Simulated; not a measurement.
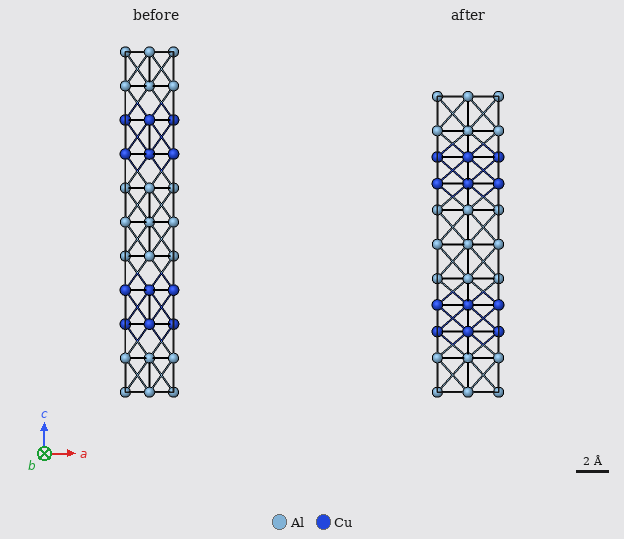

The structure of crystalline Al₃Cu₂ (a generated structure, set up in Fmmm) (coarse preliminary run) before (left) and after (right) a relaxation, at one scale.

The picture is a ball-and-stick view of the conventional cell (4 times the calculation's cell), seen along the b axis. Lengths and directions refer to the drawn axes.

Theory: DFT PBE, scalar-relativistic, plane waves, PAW.

Input file:
```yaml
crystal:
  lattice:
    - [0.0, 2.17158527, 10.85792636]
    - [1.53554267, 0.0, 10.85792636]
    - [1.53554267, 2.17158527, 0.0]
  atoms:
    - { symbol: Al, position: [0.1, 0.1, 0.9] }
    - { symbol: Al, position: [0.9, 0.9, 0.1] }
    - { symbol: Al, position: [0.5, 0.5, 0.5] }
    - { symbol: Cu, position: [0.7, 0.7, 0.3] }
    - { symbol: Cu, position: [0.3, 0.3, 0.7] }
basis:
  ecutwfc: 420
kpoints:
  mp_grid: { grid: [8, 8, 8] }
hamiltonian:
  xc: pbe
scf:
  occupations: { method: gaussian, width: 0.1 }
  lower_state_search: "off"
output:
  forces: true
  stress: true
  eigenvalues: true
relax:
  adjacent_minimum: "off"
  f_tol: 0.04
  max_steps: 70
  cell: { stress_tol: 0.4 }
```

Launched with:
```bash
dft run input.yaml --threads 1 --pin off --max-ram 2560MiB --backend cpu --events-out ev --progress --plain --runs-dir out
```

Summarise the run.

Answer. The largest moves relative to the cell, 0.31 Å, are those of Al1 and Al2. Al1 goes along +c. Largest moves by element: Al 0.31 Å, Cu 0.09 Å. Cell: a 3.071 → 3.908 Å (+27.2 %), b 4.343 → 3.908 Å (−10.0 %), c 21.716 → 18.874 Å (−13.1 %). Volume −0.5 %. Some distances before and after: Al1–Cu4 3.071 → 2.573 Å, Cu4–Cu5 3.071 → 2.592 Å, Al1–Al3 2.660 → 2.937 Å, Al1–Al3 (another image) 3.071 → 2.937 Å. The space group (tolerance 0.01 Å) goes from Fmmm (No. 69) to I4/mmm (No. 139). After 14 accepted moves (16 points after the start) the energy has fallen by 0.866 eV per cell of the calculation. Largest force component: 1.3 eV/Å at the start, 0.014 eV/Å at the end. Pressure: 0.95 GPa at the start and 0.17 GPa at the end. The SCF was repeated twice at an unchanged geometry on a basis and grid sized afresh for the cell, which shifted the energy by 74.2 meV per cell of the calculation at most.

Cost: the PBE cell relaxation behind this (5 atoms in its input) took 4.1 min (wall time) on one thread of Intel Xeon Platinum 8259CL (Skylake/Cascade Lake), with a peak memory of 0.51 GiB. The host was shared with other jobs. The program was a development build.
